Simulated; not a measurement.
LaAgSO

The calculation's input:

```
crystal:
  lattice:
    - [3.9616358581, 0.0, 0.0]
    - [0.0, 3.9616358581, 0.0]
    - [0.0, 0.0, 8.5328521911]
  atoms:
    - { symbol: La, position: [0.0, 0.5, 0.8576024876] }
    - { symbol: La, position: [0.5, 0.0, 0.1423975124] }
    - { symbol: Ag, position: [0.0, 0.0, 0.5] }
    - { symbol: Ag, position: [0.5, 0.5, 0.5] }
    - { symbol: S, position: [0.5, 0.0, 0.6962437696] }
    - { symbol: S, position: [0.0, 0.5, 0.3037562304] }
    - { symbol: O, position: [0.5, 0.5, 0.0] }
    - { symbol: O, position: [0.0, 0.0, 0.0] }
basis:
  ecutwfc: 420
kpoints:
  mp_grid: { grid: [8, 8, 4] }
hamiltonian:
  xc: pbe
scf:
  occupations: { method: gaussian, width: 0.02 }
output:
  forces: true
  stress: true
  eigenvalues: true
  write_density: true
  write_potential: true
  elf: true
  volumetric_format: npy
relax:
  adjacent_minimum: "off"
  f_tol: 0.01
  max_steps: 30
  cell: { stress_tol: 0.1, fix: [volume] }
```

Run with:

```sh
dft run input.yaml --threads 1 --pin off --max-ram 2560MiB --backend cpu --events-out ev --progress --plain --runs-dir out
```

Below, planes, directions and counts refer to the conventional cell (a = 3.98 Å, b = 3.98 Å, c = 8.46 Å, α = 90.00°, β = 90.00°, γ = 90.00°).

The fields are those of the relaxed geometry.

Space group P4/nmm; a cell that goes back to a database of computed crystals (as listed there, or changed since), not necessarily the ambient phase; a generated structure, not necessarily the stable one; changed on purpose from its base cell (volume × 0.88, shape and atoms relaxed); computed pressure about 12 GPa in this cell.

Theory: DFT PBE, scalar-relativistic, plane waves, PAW.

In a PAW calculation such maps are meaningful between the atoms, not at the nuclei.

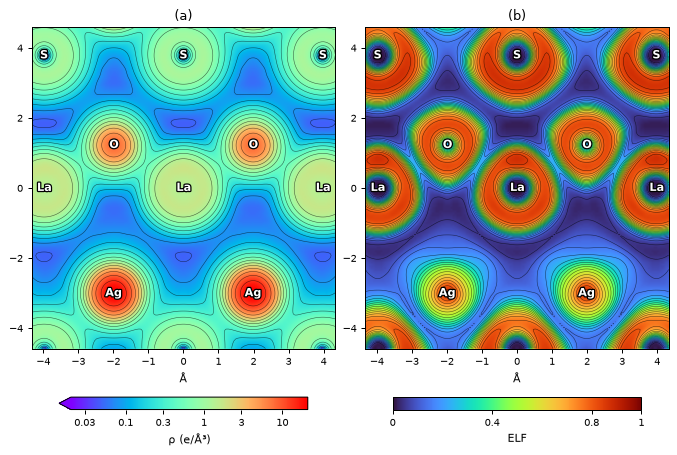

Figure 1. (a) valence pseudo-density; (b) electron localisation function on the (010) plane of the conventional cell.

**What does the map show?**

- The plane passes through La, Ag, S and O nuclei.
- La–O (2.34 Å): ρ is about 0.54 e/Å³ halfway; the ELF is about 0.30 at the midpoint; a closed-shell, largely ionic contact.
- Between the atoms the lowest density in this plane is 0.05 e/Å³.
- The features right at La and Ag lie inside the PAW spheres, where the map follows smoothed inner orbitals and isn't to be read closely.

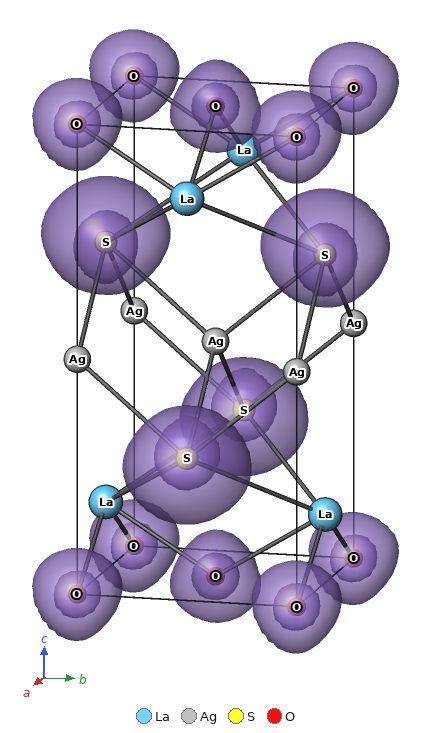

Figure 2. Isosurface of the electron localisation function at 0.75 (purple), seen slightly off an axis. Core shells and regions of very low density are left out. Sticks mark near contacts.

**What do the ELF domains correspond to?**

The surface consists of two regions wrapped around O (the valence shell of each) and two regions wrapped around S (the valence shell of each), counted in one cell of 8 atoms. Any copies at cell faces, edges or corners count once.


 Ag–S (2.60 Å): the ELF peaks at about 0.80 in the valence shell of S, 0.8 Å from its nucleus, and drops to about 0.15 between the two atoms.

**Does the calculation give a band gap?**

It is gapped, with a Kohn–Sham gap of 1.5 eV at the computed k-points (the band edges may lie off the mesh, which would make the gap smaller).

The PBE fixed-volume relaxation behind this (8 atoms in its input) took 2.3 min on one thread of Arm Neoverse V1, with a peak memory of 0.56 GiB. The host was shared with other jobs. The program was a development build.
